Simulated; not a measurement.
**Ti7O16: density, localisation and related maps**

```
Ti O
1.0
     0.01419   -9.35015    0.00084
     0.00114    0.00109  -12.14772
     4.68122    4.66798   -0.00086
Ti O
14 32
Direct
  0.00000 0.00000 0.00000
  0.50000 0.50000 0.00000
  0.49994 0.24454 0.00001
  0.99994 0.74454 0.00001
  0.00004 0.25545 0.00000
  0.50004 0.75545 0.00000
  0.49982 0.37557 0.49989
  0.99982 0.87557 0.49989
  0.49998 0.11593 0.50004
  0.99998 0.61593 0.50004
  0.00004 0.38403 0.50012
  0.50004 0.88403 0.50012
  0.99970 0.12439 0.49966
  0.49970 0.62439 0.49966
  0.99950 0.00000 0.30508
  0.49950 0.50000 0.30508
  0.50000 0.25071 0.30108
  0.00000 0.75071 0.30108
  0.49994 0.00002 0.31286
  0.99994 0.50002 0.31286
  0.00002 0.24927 0.30106
  0.50002 0.74927 0.30106
  0.21520 0.35300 0.21456
  0.71520 0.85300 0.21456
  0.19641 0.12117 0.19675
  0.69641 0.62117 0.19675
  0.69651 0.37883 0.19682
  0.19651 0.87883 0.19682
  0.71502 0.14691 0.21428
  0.21502 0.64691 0.21428
  0.00041 0.99994 0.69480
  0.50041 0.49994 0.69480
  0.49980 0.25073 0.69876
  0.99980 0.75073 0.69876
  0.49971 0.99997 0.68690
  0.99971 0.49997 0.68690
  0.99980 0.24929 0.69870
  0.49980 0.74929 0.69870
  0.78460 0.35286 0.78535
  0.28460 0.85286 0.78535
  0.80337 0.12109 0.80312
  0.30337 0.62109 0.80312
  0.30343 0.37893 0.80316
  0.80343 0.87893 0.80316
  0.28445 0.14714 0.78503
  0.78445 0.64714 0.78503
```

Space group C2/m (the run itself found P1); a generated structure, not necessarily the stable one; computed without spin polarisation; Hubbard U of 4 eV on Ti d only.

All numbers below come from DFT PBE+U, scalar-relativistic, plane waves, PAW.

In a PAW calculation such maps are meaningful between the atoms, not at the nuclei.

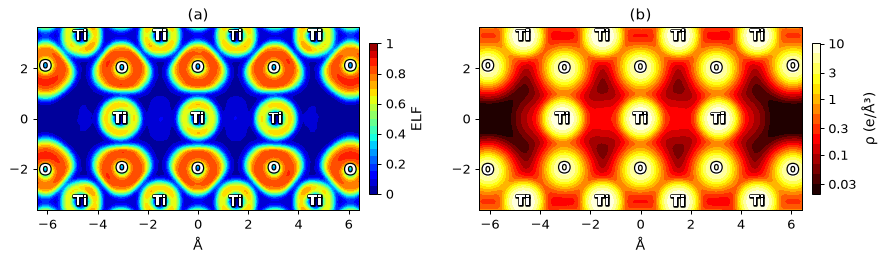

Figure 1. (a) electron localisation function; (b) valence pseudo-density on the (100) plane of the conventional cell.

> What do the fields say about this system?

Atoms in the plane: Ti and O.
Ti–O (1.87 Å): ρ at the midpoint is about 0.92 e/Å³; the ELF peaks at about 0.80 in the valence shell of O, 0.6 Å from its nucleus, and is about 0.25 at the midpoint: no localised pair shows between them.
Ti–O (1.99 Å): the density is about 0.64 e/Å³ at the midpoint; the ELF peaks at about 0.85 in the valence shell of O, 0.6 Å from its nucleus, and is about 0.20 at the midpoint: no shared electron pair shows on this line.
Ti–O (2.02 Å): ρ at the midpoint is about 0.6 e/Å³; the ELF peaks at about 0.85 in the valence shell of O, 0.6 Å from its nucleus, and is about 0.20 at the midpoint (no localised pair shows between them).
Ti–O (2.10 Å): the density is about 0.5 e/Å³ at the midpoint; the ELF peaks at about 0.85 in the valence shell of O, 0.7 Å from its nucleus, and is about 0.20 at the midpoint (no shared electron pair shows on this line).
Between the atoms the lowest density in this plane is 0.007 e/Å³.
The features right at Ti lie inside the PAW spheres, where the map follows smoothed inner orbitals and isn't to be read closely.

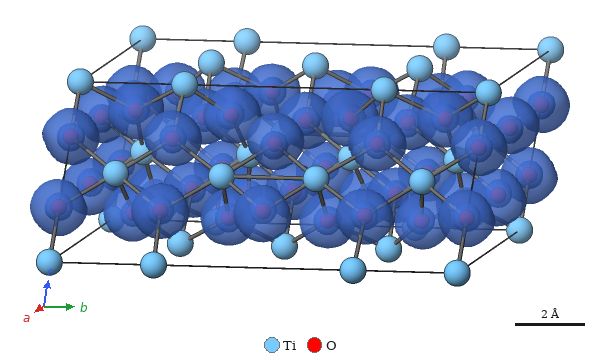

Figure 2. Isosurface of the ELF at 0.75 (blue), seen slightly off an axis. Core shells and regions of very low density are left out. Sticks mark near contacts.

> Describe the localisation domains.

The ELF exceeds this value in 32 regions wrapped around O (the valence shell of each), counted in one cell of 46 atoms. Regions shared between cells count once. Along the contacts the grid gives the following. Ti–O (1.85 Å): the ELF peaks at about 0.85 in the valence shell of O, 0.6 Å from its nucleus, and is about 0.25 at the midpoint: no shared electron pair shows on this line. Ti–Ti (2.82 Å): the ELF is about 0.15 at the midpoint; no shared electron pair shows on this line.

> Metal or insulator at this level of theory?

It has no gap at the Fermi level in this calculation; for some compounds with open d or f shells that is a failure of the functional, or of the magnetic order tried, and not a property.

The PBE+U single point behind this (23 atoms in its input) needed 4.8 min of wall time on 4 threads of Intel Xeon Platinum 8259CL (Skylake/Cascade Lake), with a peak memory of 3.9 GiB. Command: `dft run input.yaml --threads 4 --pin off --max-ram 9216MiB --backend cpu --events-out ev --progress --plain --runs-dir out`. The host was shared, and the program was a development build.
